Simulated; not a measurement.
Density-of-states calculation of Ni

Ni (P6₃/mmc, 2 atoms in the cell), computed with DFT with r2SCAN, PAW plane waves, spin-polarised.

The structure is a generated one, with these elements put on the sites of a known structure type; it need not be a known phase. It belongs to a series of runs on one base structure; here: another self-consistent electronic state. Figures and captions count atoms from 1; the log counts them from 0 in places.

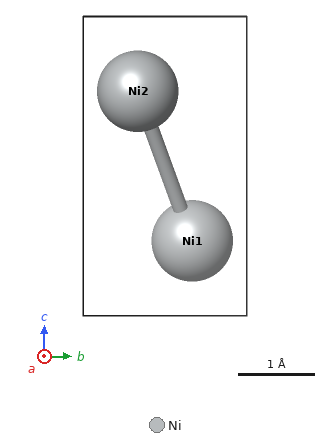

The structure as given in the input (ball-and-stick view of the cell of the calculation, along the a axis; atoms are numbered from 1 in the order of the input).

### Key numbers

| quantity | value |
| --- | --- |
| outcome | converged |
| space group (tolerance 0.01 Å) | P6₃/mmc (194) |
| electrons treated | 36 |
| free energy | −11690.2817 eV |
| Fermi energy | 17.819 eV |
| net moment of the cell | 0.00 μB |
| integrated absolute moment | 1.17 μB |
| pressure | −6.51 GPa |
| electronic character | metal |
| largest force (length of the vector) | under 0.001 eV/Å |
| hardware | 1 thread of an x86-64 CPU, shared host |
| wall time | 31 s |
| peak memory | 0.47 GiB |

### Notes

The program warns: no lower state was ruled out; the structure was made exactly symmetric. This electronic state lies 92 meV per atom above the lowest one found.

### Input
```yaml
crystal:
  lattice:
    - [2.514627, 0.0, 0.0]
    - [-1.257309, 2.177734, 0.0]
    - [0.0, 0.0, 3.981978]
  atoms:
    - { symbol: Ni, position: [0.33333, 0.66667, 0.25], spin: 3.03 }
    - { symbol: Ni, position: [0.66666, 0.33333, 0.75], spin: -3.03 }
kpoints:
  mp_grid: { grid: [11, 11, 6], shift: [0, 0, 0] }
magnetization:
  spin_polarized: true
scf:
  occupations: { method: fermi_dirac, width: 0.032 }
  lower_state_search: "off"
  max_iter: 200
hamiltonian:
  pseudopotentials: { kind: paw }
  xc: r2scan
basis:
  ecutwfc: 500
  fft_grid_basis: typed
output:
  forces: true
  stress: true
  eigenvalues: true
  bader: true
  populations: true
  elf: true
  write_potential: true
  volumetric_format: npy
  dos:
    e_range: [-12, 8]
    de: 0.05
    projected: { site_lists: { Ni: [Ni] } }
checkpoint:
  read: saved_state
```

### The program's output
```
Warning: the atoms were moved onto the symmetric positions of the space group found under crystal.symmetry.tolerance 1.0e-5 (fractional; no operation is sought that the atoms, as they stand in a round, miss by more than twice it, and no atom is moved by as much as it), and the run uses the moved positions. Before a round's move an operation carried an atom to 1.26e-5 Å from where it should land, the largest such distance. Atom 0 (counting from 0) moved farthest, by 1.45e-5 Å; the longest move in fractions of the cell, of whichever atom, is 0.74 of the tolerance, in 1 round. To run the atoms as typed, lower crystal.symmetry.tolerance until the operations that they miss are no longer found, or set crystal.symmetry.detect: false (a key that needs symmetry detection or time reversal refuses this as the deck is read). The positions used, in the order of the run's atom list: position: [0.3333333333333333, 0.6666666666666666, 0.25]; position: [0.6666666666666666, 0.3333333333333333, 0.75]; The lattice was moved too: crystal.lattice misses the space group found at crystal.symmetry.tolerance 1.0e-5 in a digit that the deck types, which is why this is a warning: making the lattice exact moves one of its numbers by a whole unit of that number's last typed decimal, or more. The operation that it misses by the most changes a squared length by the fraction 4.56e-6. The run uses the lattice that is a stretch of the typed one, with no rotation, onto the one that keeps every operation to a double's rounding (on a very oblique basis the stretch itself rounds by more); the deck's lattice vector that moved farthest moved by 3.17e-6 Å. To run the lattice as typed, set crystal.symmetry.tolerance under 4.28e-7, the least fraction by which an operation that the lattice misses changes a squared length (the same key also sets how far an atom may lie from its image, so lowering it can lose operations that the atoms keep only within it), or set crystal.symmetry.detect: false, as for the atoms. crystal.lattice made exact, in Å and degrees: [[2.514628811125395, -2.59807621131505e-6, 0.0], [-1.2573121555626974, 2.1777337305609588, 0.0], [0.0, 0.0, 3.981978]]. Pasted over the deck's crystal.lattice, beside positions in fractional coordinates, it runs the same cell (given as lengths and angles, that cell in the form's own orientation, a rigid turn of the misfit's size from the one run here, for which a checkpoint.post_process_only pass over this run's state can be refused: where this run relaxes nothing, give such a pass this deck's own crystal.lattice, as typed; behind a relaxation, as crystal.lattice, the state's own cell, identity.cell in its checkpoint.json), and a matrix so pasted ends this notice, except on a very skew basis of the lattice, where the rounding of the pasted numbers themselves can read as a misfit: the cell is then moved again, and that move is told again. The lattice as run is in this notice's lattice.as_run_ang field (Run.prep()["deck_notices"] in Python, the deck_notice line of an events file, deck_notices of dft run --dry-run=json, or deck_notices in record.json in the deck's checkpoint.write directory).
Engine: dft, x86_64-unknown-linux-gnu
Pseudopotentials: kind: paw
Pseudopotential: Ni, paw, valence charge 18, recommended cutoff 500 eV (meta_gga), Ni.paw
Functional definition: r2SCAN
  parameter k0 = 0.174
  parameter k1 = 0.065
  parameter a1 = 4.9479
  exchange = r2scan_x(k0 = k0, k1 = k1, a1 = a1)
  correlation = r2scan_c
Crystal: 2 atoms, lattice volume = 21.806 Å³
Basis set: ecut = 500 eV, 573 PW (Γ), exchange–correlation on 80×80×120 points (64 copies of the dense FFT grid, shifted against one another)
Bands: 26, of which v1, the nominal top of the filled ones, is band 18 counted from 1 (17 counted from 0)
Symmetry: 12 space group operations
Space group: P-6m2 (ITA 187), of the structure as read, at distance tolerance 2.8e-5 Å
Magnetic group: BNS 194.267 (UNI 1497), of the structure as read, at distance tolerance 2.8e-5 Å
k-points: 64 of 726 (time reversal used)
Non-local potential: Ni, projectors of the file, l = 0: 3, l = 1: 2, l = 2: 3, l = 3: 1
PAW form: soft (Blöchl's): semilocal exchange-correlation on the pseudo side does not see the compensation charge
PAW frozen core: Ni, regenerated for the run's functional (the file was generated under x = pbe(κ = 0.804, μ = 0.2195149727645171), c = pbe(β = 0.06672455060314922))
PAW one-centre angular grid: Ni, 590 points (default); XC on 160 Gauss nodes
Initial density: read from a saved state, or passed on in memory by an earlier SCF of this step, an earlier step, the calling program or the single point that the run made first
Starting moments: Σ|m| = 6.06 μB on 2 of 2 sites; this step starts from the density that it was given
Initial wavefunctions: pseudopotential atomic-orbital guess
Functional: x = r2scan, c = r2scan; τ floored in thin density (d = 2e-4 eV/Å³)
iter 1 solved again at ethr=3.60e-5 eV; its pass at ethr=3.10e-3 eV (dr2=1.30e-2 eV) is discarded
SCF iter   1: F=-11690.225310 eV  HF=-11689.429714 eV  |F-HF|=7.96e-1  |Δ(HF+E_count)|=         —  Δρ=2.29e-2 (↑2.29e-2 ↓2.29e-2)  dr2=1.27e-2  dr2_τ=1.22e-3  dr2_m=9.46e-2  M=-0.000 μB ∫|m|=1.261 μB  β_m=1.00  ethr=3.60e-5  ⟨swp⟩=2.1  Hψ=21796  notcnv=0
preconditioner: auto → none  [metal: Δε(μ)=0.032 eV  Ē_g=14.868 eV  σ=0.032 eV  W_gap=0.23  n_scr=8 (ndim 8)  ℏωp=35.6 eV  f_vac=0.000  D(μ)=3.04/eV (n_scr^D=42)]
SCF iter   2: F=-11690.273678 eV  HF=-11690.269083 eV  |F-HF|=4.59e-3  |Δ(HF+E_count)|=   8.39e-1  Δρ=6.20e-3 (↑6.19e-3 ↓6.20e-3)  dr2=9.72e-3  dr2_τ=3.32e-4  dr2_m=8.85e-4  M=-0.000 μB ∫|m|=1.227 μB  β_m=0.30  ethr=3.52e-5  ⟨swp⟩=3.6  Hψ=8323  notcnv=0  κ⁻¹=1.0e0(r=1)
SCF iter   3: F=-11690.280747 eV  HF=-11690.272309 eV  |F-HF|=8.44e-3  |Δ(HF+E_count)|=   3.23e-3  Δρ=3.98e-3 (↑3.94e-3 ↓3.98e-3)  dr2=8.14e-4  dr2_τ=2.01e-4  dr2_m=9.69e-4  M=-0.001 μB ∫|m|=1.216 μB  β_m=0.30  ethr=2.70e-5  ⟨swp⟩=3.0  Hψ=6113  notcnv=0  κ⁻¹=1.7e-3(r=2)
SCF iter   4: F=-11690.280374 eV  HF=-11690.280327 eV  |F-HF|=4.70e-5  |Δ(HF+E_count)|=   8.02e-3  Δρ=3.20e-3 (↑3.20e-3 ↓1.45e-3)  dr2=1.11e-3  dr2_τ=1.35e-5  dr2_m=8.20e-4  M=0.004 μB ∫|m|=1.209 μB  β_m=0.30  ethr=2.26e-6  ⟨swp⟩=2.0  Hψ=7166  notcnv=0  κ⁻¹=1.4e-3(r=3)
SCF iter   5: F=-11690.281073 eV  HF=-11690.280926 eV  |F-HF|=1.47e-4  |Δ(HF+E_count)|=   6.00e-4  Δρ=2.32e-3 (↑1.59e-3 ↓2.32e-3)  dr2=4.27e-4  dr2_τ=6.19e-6  dr2_m=6.06e-4  M=-0.001 μB ∫|m|=1.204 μB  β_m=0.30  ethr=2.26e-6  ⟨swp⟩=1.0  Hψ=3840  notcnv=0  κ⁻¹=2.5e-4(r=4)
SCF iter   6: F=-11690.281510 eV  HF=-11690.281203 eV  |F-HF|=3.06e-4  |Δ(HF+E_count)|=   2.77e-4  Δρ=1.51e-3 (↑1.49e-3 ↓1.51e-3)  dr2=5.12e-6  dr2_τ=2.93e-6  dr2_m=4.45e-4  M=0.000 μB ∫|m|=1.200 μB  β_m=0.30  ethr=1.19e-6  ⟨swp⟩=2.6  Hψ=5146  notcnv=0  κ⁻¹=1.1e-5(r=5)
SCF iter   7: F=-11690.281548 eV  HF=-11690.281374 eV  |F-HF|=1.73e-4  |Δ(HF+E_count)|=   1.71e-4  Δρ=1.34e-3 (↑1.34e-3 ↓1.33e-3)  dr2=1.27e-5  dr2_τ=1.63e-6  dr2_m=3.51e-4  M=0.001 μB ∫|m|=1.197 μB  β_m=0.30  ethr=1.42e-8  ⟨swp⟩=2.0  Hψ=5727  notcnv=0  κ⁻¹=3.7e-6(r=6)
SCF iter   8: F=-11690.281584 eV  HF=-11690.281472 eV  |F-HF|=1.12e-4  |Δ(HF+E_count)|=   9.80e-5  Δρ=1.20e-3 (↑1.17e-3 ↓1.20e-3)  dr2=5.79e-7  dr2_τ=1.24e-6  dr2_m=2.82e-4  M=0.000 μB ∫|m|=1.193 μB  β_m=0.30  ethr=1.42e-8  ⟨swp⟩=2.0  Hψ=5531  notcnv=0  κ⁻¹=2.5e-7(r=7)
SCF iter   9: F=-11690.281606 eV  HF=-11690.281533 eV  |F-HF|=7.28e-5  |Δ(HF+E_count)|=   6.08e-5  Δρ=1.07e-3 (↑1.07e-3 ↓1.07e-3)  dr2=8.77e-7  dr2_τ=9.66e-7  dr2_m=2.27e-4  M=0.001 μB ∫|m|=1.190 μB  β_m=0.30  ethr=1.61e-9  ⟨swp⟩=2.0  Hψ=5679  notcnv=0  κ⁻¹=2.5e-7(r=8)
SCF iter  10: F=-11690.281622 eV  HF=-11690.281573 eV  |F-HF|=4.91e-5  |Δ(HF+E_count)|=   3.99e-5  Δρ=9.57e-4 (↑9.54e-4 ↓9.57e-4)  dr2=8.22e-7  dr2_τ=7.75e-7  dr2_m=1.82e-4  M=0.001 μB ∫|m|=1.187 μB  β_m=0.30  ethr=1.61e-9  ⟨swp⟩=2.0  Hψ=5662  notcnv=0
Mixer restart at iter 10: flushing history
spin-set hold released at iteration 10 (site moments contracting): the magnetisation degrees of freedom join the quasi-Newton model from the next iteration; the mixer history was flushed
SCF iter  11: F=-11690.281634 eV  HF=-11690.281600 eV  |F-HF|=3.43e-5  |Δ(HF+E_count)|=   2.71e-5  Δρ=8.59e-4 (↑8.59e-4 ↓8.47e-4)  dr2=5.33e-7  dr2_τ=6.19e-7  dr2_m=1.45e-4  M=0.001 μB ∫|m|=1.185 μB  β_m=0.43  ethr=1.61e-9  ⟨swp⟩=2.0  Hψ=5658  notcnv=0  κ⁻¹=1.0e0(r=1)
SCF iter  12: F=-11690.281619 eV  HF=-11690.281670 eV  |F-HF|=5.08e-5  |Δ(HF+E_count)|=   6.95e-5  Δρ=4.57e-4 (↑1.78e-4 ↓4.57e-4)  dr2=6.32e-5  dr2_τ=1.58e-7  dr2_m=6.84e-6  M=-0.001 μB ∫|m|=1.168 μB  β_m=1.20  ethr=1.48e-9  ⟨swp⟩=3.0  Hψ=8023  notcnv=0  κ⁻¹=8.8e-3(r=2)
SCF iter  13: F=-11690.281640 eV  HF=-11690.281678 eV  |F-HF|=3.79e-5  |Δ(HF+E_count)|=   7.88e-6  Δρ=2.92e-4 (↑2.92e-4 ↓2.37e-4)  dr2=4.14e-5  dr2_τ=7.84e-8  dr2_m=2.98e-6  M=0.002 μB ∫|m|=1.167 μB  β_m=1.20  ethr=1.48e-9  ⟨swp⟩=2.1  Hψ=5849  notcnv=0  κ⁻¹=1.6e-3(r=3)
SCF iter  14: F=-11690.281676 eV  HF=-11690.281676 eV  |F-HF|=8.15e-8  |Δ(HF+E_count)|=   1.45e-6  Δρ=4.31e-5 (↑4.31e-5 ↓4.03e-5)  dr2=2.35e-7  dr2_τ=6.85e-9  dr2_m=5.43e-8  M=0.001 μB ∫|m|=1.166 μB  β_m=1.20  ethr=1.48e-9  ⟨swp⟩=2.0  Hψ=5635  notcnv=0  κ⁻¹=5.2e-4(r=4)
SCF iter  15: F=-11690.281676 eV  HF=-11690.281676 eV  |F-HF|=1.71e-7  |Δ(HF+E_count)|=   5.95e-8  Δρ=2.28e-5 (↑2.28e-5 ↓1.92e-5)  dr2=6.28e-8  dr2_τ=1.27e-9  dr2_m=1.17e-8  M=0.001 μB ∫|m|=1.167 μB  β_m=1.20  ethr=2.78e-10  ⟨swp⟩=8.1  Hψ=23156  notcnv=0  κ⁻¹=2.3e-4(r=5)
SCF iter  16: F=-11690.281676 eV  HF=-11690.281676 eV  |F-HF|=1.42e-7  |Δ(HF+E_count)|=   8.50e-8  Δρ=1.48e-5 (↑1.48e-5 ↓9.91e-6)  dr2=2.43e-8  dr2_τ=3.20e-10  dr2_m=9.29e-9  M=0.001 μB ∫|m|=1.167 μB  β_m=1.20  ethr=1.74e-10  ⟨swp⟩=8.4  Hψ=20014  notcnv=0  κ⁻¹=1.5e-5(r=6)
iter 17 did not close the SCF: its close was put off for a magnetic moment that had not settled (scf_convergence_deferred on its scf_iter line)
SCF iter  17: F=-11690.281676 eV  HF=-11690.281676 eV  |F-HF|=9.37e-8  |Δ(HF+E_count)|=   7.70e-8  Δρ=1.23e-5 (↑1.23e-5 ↓8.56e-6)  dr2=1.99e-8  dr2_τ=1.85e-10  dr2_m=7.72e-9  M=0.001 μB ∫|m|=1.167 μB  β_m=1.20  ethr=6.74e-11  ⟨swp⟩=8.1  Hψ=19793  notcnv=0  κ⁻¹=1.9e-6(r=7)
iter 18 did not close the SCF: its close was put off for a magnetic moment that had not settled (scf_convergence_deferred on its scf_iter line)
SCF iter  18: F=-11690.281676 eV  HF=-11690.281676 eV  |F-HF|=3.61e-8  |Δ(HF+E_count)|=   1.01e-7  Δρ=9.08e-6 (↑9.08e-6 ↓8.70e-6)  dr2=1.86e-8  dr2_τ=7.89e-11  dr2_m=9.32e-9  M=0.001 μB ∫|m|=1.166 μB  β_m=1.20  ethr=5.54e-11  ⟨swp⟩=6.7  Hψ=20942  notcnv=0  κ⁻¹=4.3e-7(r=8)
iter 19 did not close the SCF: its close was put off for a magnetic moment that had not settled (scf_convergence_deferred on its scf_iter line)
SCF iter  19: F=-11690.281676 eV  HF=-11690.281676 eV  |F-HF|=3.18e-8  |Δ(HF+E_count)|=   1.50e-8  Δρ=9.46e-6 (↑9.46e-6 ↓8.88e-6)  dr2=2.12e-8  dr2_τ=7.79e-11  dr2_m=1.04e-8  M=0.001 μB ∫|m|=1.166 μB  β_m=1.20  ethr=5.16e-11  ⟨swp⟩=6.6  Hψ=18848  notcnv=0  κ⁻¹=1.2e-7(r=8)
iter 20 did not close the SCF: its close was put off for a magnetic moment that had not settled (scf_convergence_deferred on its scf_iter line)
SCF iter  20: F=-11690.281676 eV  HF=-11690.281676 eV  |F-HF|=3.30e-8  |Δ(HF+E_count)|=   1.06e-8  Δρ=8.92e-6 (↑8.92e-6 ↓8.19e-6)  dr2=1.81e-8  dr2_τ=6.94e-11  dr2_m=8.87e-9  M=0.001 μB ∫|m|=1.166 μB  β_m=1.20  ethr=5.16e-11  ⟨swp⟩=6.3  Hψ=18370  notcnv=0  κ⁻¹=1.1e-7(r=8)
SCF iter  21: F=-11690.281676 eV  HF=-11690.281676 eV  |F-HF|=4.00e-8  |Δ(HF+E_count)|=   4.53e-8  Δρ=5.13e-6 (↑5.13e-6 ↓4.99e-6)  dr2=4.81e-9  dr2_τ=2.70e-11  dr2_m=2.78e-9  M=0.001 μB ∫|m|=1.166 μB  ethr=5.02e-11  ⟨swp⟩=6.3  Hψ=20641  notcnv=0
SCF 1 converged in 21 iterations: F = -11690.281676 eV  dr2 = 4.81e-9
  greatest PAW one-centre occupation: 1.001 electrons in one spin orbital (limit 2), on the Ni atom at site 0 (counted from 0), in its partial waves of l = 1
```

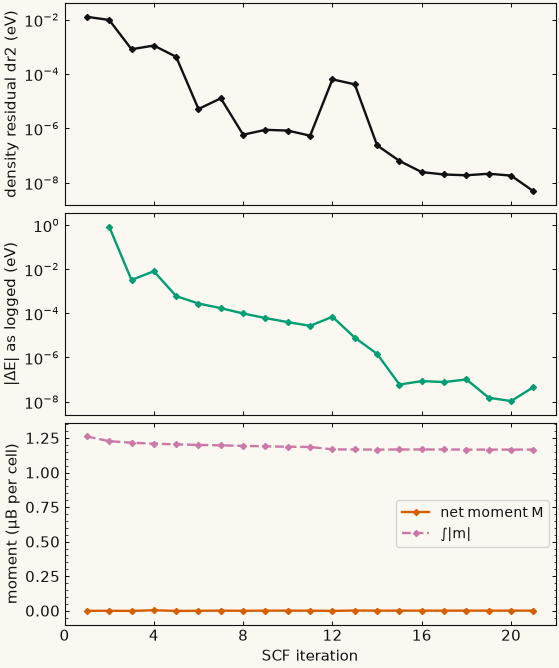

Convergence of the self-consistent field: density residual dr2, size of the energy change and magnetic moment against the SCF iteration. The residual falls unevenly and jumps up by a factor of two or more 2 times on the way down. The net moment stays at 0.0 μB per cell.

```
this state was not tested for a lower state beside it, because the mixer in use, unlike msr1, does not test its closes by its own steps (another_mixer; see scf.mixing.algorithm and scf.lower_state_search)
SCF converged after 21 iterations
Magnetization: 0.0007 μB (18.0003 up, 17.9997 down)
Absolute magnetization: 1.1671 μB (∫|ρ↑−ρ↓|, with the PAW one-centre terms)
Spin contamination: 0.5459 ħ² per cell (⟨S²⟩ above its minimum at these occupations)
Per-site moments (μB) at R_I (Å): [(0.5575125907746362, 1.0164441299602789), (-0.556816008380298, 1.0164441299602789)]
Free energy (F): -11690.281676 eV
Harris-Foulkes:  -11690.281676 eV  (|F-HF|=4.00e-8)
Internal energy: -11690.270485 eV  (E = F + TS)
E sigma→0 (E₀):  -11690.276080 eV
Entropy (-TS):   -0.011192 eV (-5.596 meV/atom)
Fermi energy:    17.819336 eV
--- Per-component energies (eV) ---
  E_band       = -619.508209
  E_kinetic    = 563.899025
  E_local      = -6900.549710  (includes V_loc(G=0)·N_el)
  E_nonlocal   = 1282.702844
  E_hartree    = 2887.050419
  E_xc         = -157.002253
  E_vxc        = -233.007350  (∫ρ·V_xc dr)
  E_paw        = -3289.900966  (= ΣΔE_a)
  E_vpaw       = -1123.895552  (= ΣTr[D̂ρ^β])
  E_aug_tail   = 0.000450  (compensation charges beyond the density's cutoff)
  E_vtau       = 17.240858  (kinetic-family band-sum trace: ∫τ·v_τ [+ j·A + Jᵃ·Aᵃ] dr)
  E_ewald      = -6075.870157
  E_core_change = -0.600137  (= ΣΔE_core)
  E_smearing   = -0.011192  (= −TS)
  E_closure    = 0.000000  (closes the sum)
  Σ components = -11690.281676   (vs F -11690.281676, Δ=0.00e0)
--- Forces (eV/Å), atoms counted from 1 ---
  atom   1  Ni    -0.00000000     0.00000000    -0.00000000
  atom   2  Ni     0.00000000     0.00000000     0.00000000
  max |Σ_I F_I| component: 1.85e-17 eV/Å
--- Stress (GPa, compression-positive) ---
      -11.720906      -0.000000       0.000000
       -0.000000     -11.720906      -0.000000
        0.000000      -0.000000       3.924178
  P = ⅓ Tr σ = -6.5059 GPa (-65.059 kbar)
--- Band table (eV; the first three rows and the last of 128) ---
  k-point 0 ↑: bands = ["-89.3719", "-88.4669", "-48.2503", "-48.2503", "-48.1944", "-47.3912", "-47.2986", "-47.2986", "8.4308", "13.1162", "15.5007", "15.5007", "16.0810", "16.3681", "16.3681", "16.4786", "16.4786", "17.5250", "17.5250", "17.8216", "24.4845", "40.5775", "42.5108", "42.5108", "43.8274", "43.9774"]
  k-point 1 ↑: bands = ["-89.3717", "-88.4670", "-48.2502", "-48.2502", "-48.1898", "-47.3962", "-47.2987", "-47.2987", "8.7255", "12.9660", "15.4544", "15.4544", "15.8974", "16.2495", "16.2495", "16.6588", "16.6588", "16.9890", "17.5171", "17.5171", "26.1173", "40.5311", "42.6962", "42.8005", "42.8005", "43.3021"]
  k-point 2 ↑: bands = ["-89.3715", "-88.4672", "-48.2500", "-48.2500", "-48.1804", "-47.4063", "-47.2989", "-47.2989", "9.5796", "12.2296", "15.2761", "15.3877", "15.3877", "16.0970", "16.0970", "16.3015", "16.9632", "16.9632", "17.4464", "17.4464", "29.5698", "38.1185", "40.9266", "42.2668", "43.6104", "43.6104"]
  k-point 63 ↓: bands = ["-89.3485", "-88.4439", "-48.3721", "-48.3413", "-48.1595", "-47.4197", "-47.3904", "-47.3825", "14.1786", "14.2952", "14.6566", "14.9258", "15.0516", "15.6092", "16.3614", "16.7670", "17.2111", "18.1306", "22.6483", "22.8983", "25.3137", "25.4671", "27.8792", "27.9952", "41.1409", "41.2235"]
--- Löwdin populations: 2 sites ---
  site symbol       q [e]    m [muB]
     0     Ni     17.7854     0.5256
     1     Ni     17.7855    -0.5249
  spilling = 0.011918 (of n_electrons = 36.000000)
--- Bader charges: 2 sites ---
  site symbol  charge [e]  shift [e]    m [muB]
     0     Ni      0.0000     0.0000     0.5412
     1     Ni      0.0000     0.0000    -0.5406
  estimated error of the sums over rays = 4.6e-5 e
```

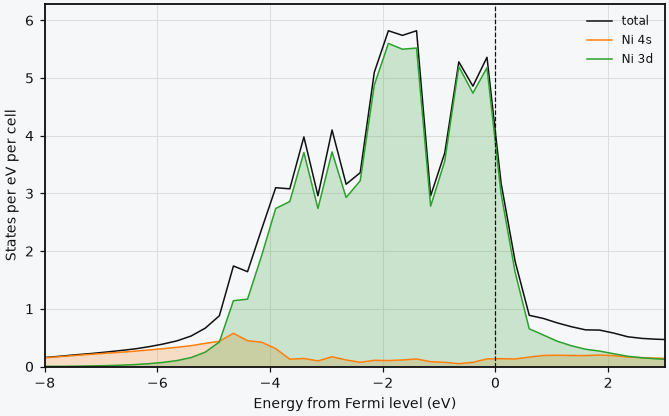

Density of states (projected on Löwdin-orthogonalised atomic shells), with energies from the Fermi level. There are states at the Fermi level: a metal at this level of theory.

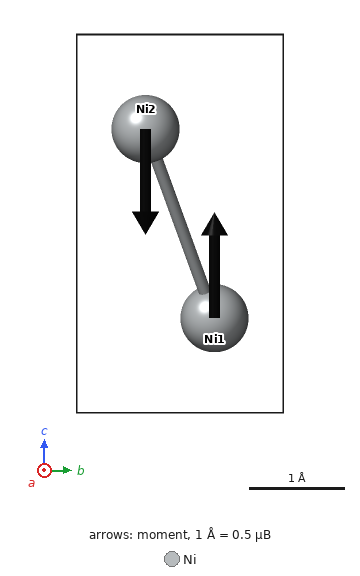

Magnetic moments of the sites as black arrows (ball-and-stick view of the cell of the calculation, along the a axis; atoms are numbered from 1 in the order of the input); small moments hardly show. The run is collinear, so the axis drawn is arbitrary. Site moments: Ni1 (0.56 μB); Ni2 (−0.56 μB). They are counted near the atoms and needn't add up to the moment of the cell.

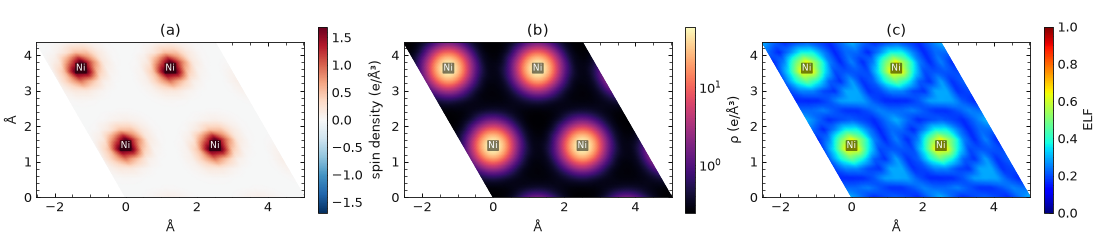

(a) spin density; (b) valence pseudo-density; (c) electron localisation function on the plane of lattice vectors 1 and 2 of the input at fractional height 0.250 along vector 3, 2 × 2 cells, interpolated from points about 0.3 Å apart. The plane passes within 0.2 Å of Ni sites. The density in this plane falls to 0.24 e/Å³ at its lowest. The fields are smooth PAW fields, not the true ones close to the nuclei.
